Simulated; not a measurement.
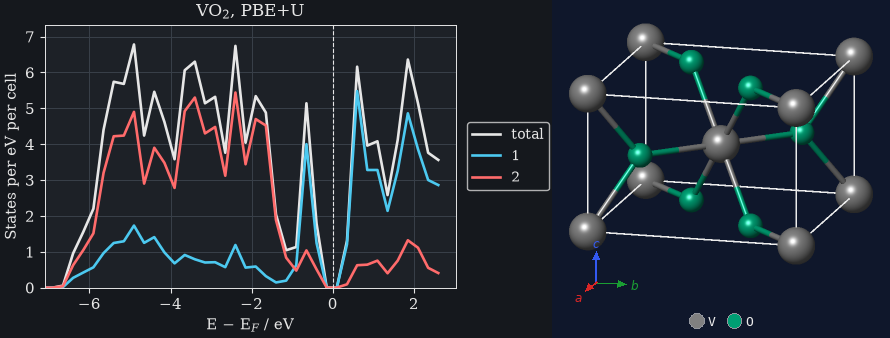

Density of states, beside the structure. Energies are counted from the Fermi level. The partial curves are projected on Löwdin-orthogonalised atomic shells.

Calculation on VO2, space group P4_2/mnm, 6 atoms in the cell, a structure borrowed from another compound.

Level of theory: DFT with PBE, PAW plane waves, Ueff = 1.67 eV on V d, spin-polarised, 5×5×8 k mesh, 420 eV cutoff.

Question: Assign each number in the legend. The candidates: O 2p, V 3d.

Answer: 1 is V 3d; 2 is O 2p.

Question: Metal or insulator, going by the density of states?

Answer: There is a gap; over the k points computed it is 0.57 eV.

This magnetic state lies 8 meV an atom above the lowest one found. The structure was built from a prototype or by substitution, so it need not be a known phase. The cell is at −14 GPa in this functional.

The run behind this (6 atoms in its input) took 63 s of wall time on one thread (processor not recorded). The program was a development build.
